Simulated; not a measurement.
## Two runs on Ir

System: Ir (Fm-3m, 1 atom in the cell).
Method of the first run: DFT r2SCAN, scalar-relativistic, plane waves, PAW, no spin polarisation.

Text and figures count atoms from 1; the logs count them from 0 in places.

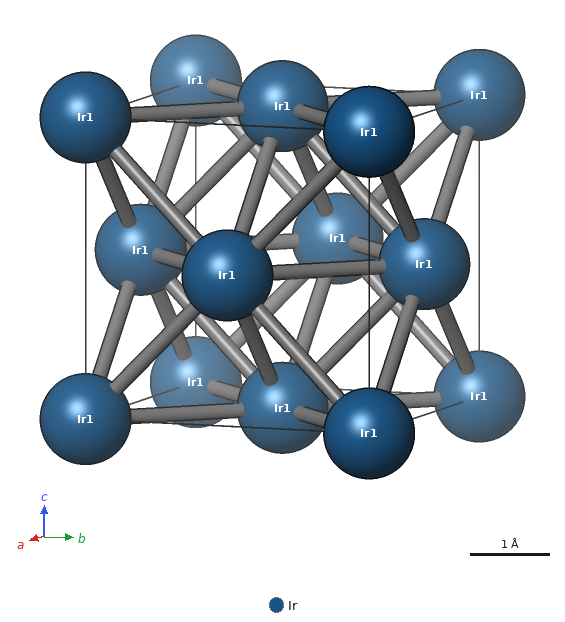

**Figure 1.** The structure (ball-and-stick view of the cell 4 times as large as that of the calculation, set on its symmetry axes, seen slightly off an axis; atoms are numbered from 1 in the order of the input). Near neighbours in the crystal (not all of them lie inside the picture): Ir has 12 Ir at 2.74 Å.

**The input, the first run**
```yaml
crystal:
  lattice:
    - [0.0, 1.9379620156, 1.9379620156]
    - [1.9379620156, 0.0, 1.9379620156]
    - [1.9379620156, 1.9379620156, 0.0]
  atoms:
    - { symbol: Ir, position: [0.0, 0.0, 0.0] }
basis:
  ecutwfc: 500
  ecutrho_ratio: 4
kpoints:
  mp_grid: { grid: [18, 18, 18] }
hamiltonian:
  xc: r2scan
scf:
  occupations: { method: gaussian, width: 0.05 }
output:
  forces: true
  stress: true
  eigenvalues: true
```

Hardware: 8 threads of an x86-64 CPU, shared host.

**Output, shortened to warnings, some set-up lines, iterations and results (the first run)**
```
Basis set: ecut = 500 eV, 339 PW (Γ), exchange–correlation on 80×80×80 points (64 copies of the dense FFT grid, shifted against one another)
Symmetry: 48 space group operations
k-points: 195 of 5832
Initial density: superposition of atomic densities (neutral atoms: chi_scale 0, normalization atom), corrected by the library's trained network
[...]
SCF iter   1: F=—  HF=-11948.690080 eV  |F-HF|=—  |Δ(HF+E_count)|=         —  Δρ=1.09e-2  dr2=7.37e-3  dr2_τ=3.37e-2  ethr=1.77e-3  ⟨swp⟩=5.2  Hψ=14755  notcnv=0
SCF iter   2: F=—  HF=-11948.714673 eV  |F-HF|=—  |Δ(HF+E_count)|=   2.46e-2  Δρ=5.16e-3  dr2=8.24e-4  dr2_τ=4.37e-4  ethr=4.34e-5  ⟨swp⟩=2.0  Hψ=5742  notcnv=0  defer=104
SCF iter   3: F=—  HF=-11948.715403 eV  |F-HF|=—  |Δ(HF+E_count)|=   7.31e-4  Δρ=1.69e-3  dr2=8.67e-5  dr2_τ=2.95e-5  ethr=4.85e-6  ⟨swp⟩=2.1  Hψ=2854  notcnv=0  defer=104
SCF iter   4: F=—  HF=-11948.715499 eV  |F-HF|=—  |Δ(HF+E_count)|=   9.55e-5  Δρ=1.41e-4  dr2=1.22e-6  dr2_τ=1.17e-7  ethr=5.10e-7  ⟨swp⟩=2.2  Hψ=3449  notcnv=0  defer=104
SCF iter   5: F=—  HF=-11948.715500 eV  |F-HF|=—  |Δ(HF+E_count)|=   7.37e-7  Δρ=3.90e-5  dr2=1.21e-7  dr2_τ=1.85e-8  ethr=7.20e-9  ⟨swp⟩=2.1  Hψ=3645  notcnv=0  defer=104
SCF iter   6: F=-11948.715500 eV  HF=-11948.715500 eV  |F-HF|=1.46e-9  |Δ(HF+E_count)|=   5.92e-8  Δρ=1.20e-5  dr2=1.40e-8  dr2_τ=1.19e-9  ethr=5.88e-10  ⟨swp⟩=6.2  Hψ=10295  …
SCF 1 converged in 6 iterations: F = -11948.715500 eV  dr2 = 1.40e-8
SCF converged after 6 iterations
Free energy (F): -11948.715500 eV
Harris-Foulkes:  -11948.715500 eV  (|F-HF|=1.46e-9)
Internal energy: -11948.714295 eV  (E = F + TS)
E sigma→0 (E₀):  -11948.714897 eV
Entropy (-TS):   -0.001205 eV (-1.205 meV/atom)
Fermi energy:    24.711088 eV
--- Per-component energies (eV) ---
  E_band       = -113.949742
  E_kinetic    = 622.386615
  E_local      = -1098.967311  (includes V_loc(G=0)·N_el)
  E_nonlocal   = 73.854898
  E_hartree    = 420.303550
  E_xc         = -255.051144
  E_vxc        = -332.966322  (∫ρ·V_xc dr)
  E_paw        = -9249.589354  (= ΣΔE_a)
  E_vpaw       = -239.544182  (= ΣTr[D̂ρ^β])
  E_aug_tail   = -0.000004  (compensation charges beyond the density's cutoff)
  E_vtau       = 20.683339  (kinetic-family band-sum trace: ∫τ·v_τ [+ j·A + Jᵃ·Aᵃ] dr)
  E_ewald      = -2461.334653
  E_core_change = -0.316894  (= ΣΔE_core)
  E_smearing   = -0.001205  (= −TS)
  E_closure    = 0.000000  (closes the sum)
  Σ components = -11948.715500   (vs F -11948.715500, Δ=0.00e0)
--- Forces (eV/Å), atoms counted from 1 ---
  atom   1  Ir    -0.00000000     0.00000000     0.00000000
  max |Σ_I F_I| component: 7.81e-32 eV/Å
--- Stress (GPa, compression-positive) ---
       -8.800457       0.000000       0.000000
        0.000000      -8.800457       0.000000
       -0.000000      -0.000000      -8.800457
  P = ⅓ Tr σ = -8.8005 GPa (-88.005 kbar)
```

The input of the second run differs as follows (lines with − go, lines with + come):
```diff
-    - [0.0, 1.9379620156, 1.9379620156]
-    - [1.9379620156, 0.0, 1.9379620156]
-    - [1.9379620156, 1.9379620156, 0.0]
+    - [0.0, 1.9221589938, 1.9221589938]
+    - [1.9221589938, 0.0, 1.9221589938]
+    - [1.9221589938, 1.9221589938, 0.0]
```

How does the second run compare with the first run?

With the same functional and potentials, the second run lies 10.0 meV per atom lower. The pressure goes from −8.80 to −0.09 GPa. The volume per atom goes from 14.56 to 14.20 Å³. The cell is scaled evenly with the atoms at fixed fractional positions, so −ΔP/Δ ln V estimates the bulk modulus midway between the two volumes: about 350 GPa. The number of SCF iterations is the same.

**Output, shortened to warnings, some set-up lines, iterations and results (the second run)**
```
Basis set: ecut = 500 eV, 339 PW (Γ), exchange–correlation on 80×80×80 points (64 copies of the dense FFT grid, shifted against one another)
Symmetry: 48 space group operations
k-points: 195 of 5832
Initial density: superposition of atomic densities (neutral atoms: chi_scale 0, normalization atom), corrected by the library's trained network
[...]
SCF iter   1: F=—  HF=-11948.698459 eV  |F-HF|=—  |Δ(HF+E_count)|=         —  Δρ=1.10e-2  dr2=7.63e-3  dr2_τ=3.71e-2  ethr=1.77e-3  ⟨swp⟩=5.3  Hψ=14716  notcnv=0
SCF iter   2: F=—  HF=-11948.724788 eV  |F-HF|=—  |Δ(HF+E_count)|=   2.63e-2  Δρ=5.17e-3  dr2=8.54e-4  dr2_τ=4.38e-4  ethr=4.49e-5  ⟨swp⟩=2.0  Hψ=5740  notcnv=0  defer=104
SCF iter   3: F=—  HF=-11948.725467 eV  |F-HF|=—  |Δ(HF+E_count)|=   6.79e-4  Δρ=1.61e-3  dr2=7.86e-5  dr2_τ=2.62e-5  ethr=5.02e-6  ⟨swp⟩=2.1  Hψ=2971  notcnv=0  defer=104
SCF iter   4: F=—  HF=-11948.725543 eV  |F-HF|=—  |Δ(HF+E_count)|=   7.59e-5  Δρ=1.30e-4  dr2=8.80e-7  dr2_τ=9.81e-8  ethr=4.62e-7  ⟨swp⟩=2.2  Hψ=3483  notcnv=0  defer=104
SCF iter   5: F=-11948.725544 eV  HF=-11948.725544 eV  |F-HF|=5.38e-9  |Δ(HF+E_count)|=   7.96e-7  Δρ=3.33e-5  dr2=9.85e-8  dr2_τ=1.36e-8  ethr=5.17e-9  ⟨swp⟩=2.0  Hψ=3719  …
SCF iter   6: F=-11948.725544 eV  HF=-11948.725544 eV  |F-HF|=4.06e-10  |Δ(HF+E_count)|=   2.88e-8  Δρ=1.03e-5  dr2=1.06e-8  dr2_τ=8.90e-10  ethr=5.79e-10  ⟨swp⟩=4.0  Hψ=9596 …
SCF 1 converged in 6 iterations: F = -11948.725544 eV  dr2 = 1.06e-8
SCF converged after 6 iterations
Free energy (F): -11948.725544 eV
Harris-Foulkes:  -11948.725544 eV  (|F-HF|=4.06e-10)
Internal energy: -11948.724393 eV  (E = F + TS)
E sigma→0 (E₀):  -11948.724968 eV
Entropy (-TS):   -0.001150 eV (-1.150 meV/atom)
Fermi energy:    25.497792 eV
--- Per-component energies (eV) ---
  E_band       = -102.553335
  E_kinetic    = 623.498542
  E_local      = -1070.744699  (includes V_loc(G=0)·N_el)
  E_nonlocal   = 73.921720
  E_hartree    = 411.672163
  E_xc         = -255.487377
  E_vxc        = -333.598509  (∫ρ·V_xc dr)
  E_paw        = -9249.697328  (= ΣΔE_a)
  E_vpaw       = -239.679371  (= ΣTr[D̂ρ^β])
  E_aug_tail   = -0.000017  (compensation charges beyond the density's cutoff)
  E_vtau       = 20.708097  (kinetic-family band-sum trace: ∫τ·v_τ [+ j·A + Jᵃ·Aᵃ] dr)
  E_ewald      = -2481.570505
  E_core_change = -0.316894  (= ΣΔE_core)
  E_smearing   = -0.001150  (= −TS)
  E_closure    = 0.000000  (closes the sum)
  Σ components = -11948.725544   (vs F -11948.725544, Δ=0.00e0)
--- Forces (eV/Å), atoms counted from 1 ---
  atom   1  Ir    -0.00000000     0.00000000     0.00000000
  max |Σ_I F_I| component: 1.19e-31 eV/Å
--- Stress (GPa, compression-positive) ---
       -0.088540       0.000000       0.000000
        0.000000      -0.088540      -0.000000
        0.000000      -0.000000      -0.088540
  P = ⅓ Tr σ = -0.0885 GPa (-0.885 kbar)
```

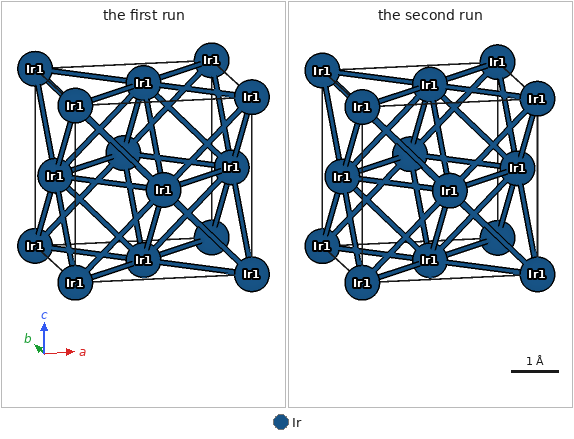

**Figure 2.** The two input geometries at one scale (ball-and-stick view of the cell 4 times as large as that of the calculation, set on its symmetry axes, seen slightly off an axis). The atoms keep their places relative to the cell (all moves are under 0.005 Å). The drawn cell changes as follows: a = b = c 3.876 → 3.844 Å (−0.8 %); the volume changes by −2.4 %. Among the contacts that change: Ir1–Ir1 2.741 → 2.718 Å.

**The two runs side by side**

| quantity | the first run | the second run |
| --- | --- | --- |
| outcome | converged | converged |
| free energy per atom (eV) | −11948.7155 | −11948.7255 |
| energy per atom, smearing taken to zero (eV) | −11948.7149 | −11948.7250 |
| gap on the mesh (eV) | 0.00 | 0.00 |
| pressure (GPa) | −8.80 | −0.09 |
| volume per atom (Å³) | 14.56 | 14.20 |
| largest force (eV/Å) | 0.000 | 0.000 |
| SCF iterations | 6 | 6 |
| irreducible k-points | 195 | 195 |
| plane waves at Γ | 339 | 339 |
| wall time (shared host) | 0.93 s | 0.87 s |

For both runs: Spin–orbit coupling is left out, which matters for Ir. For the first run: The cell is under a tension of 8.8 GPa at this level, so it is not at its volume of zero pressure.
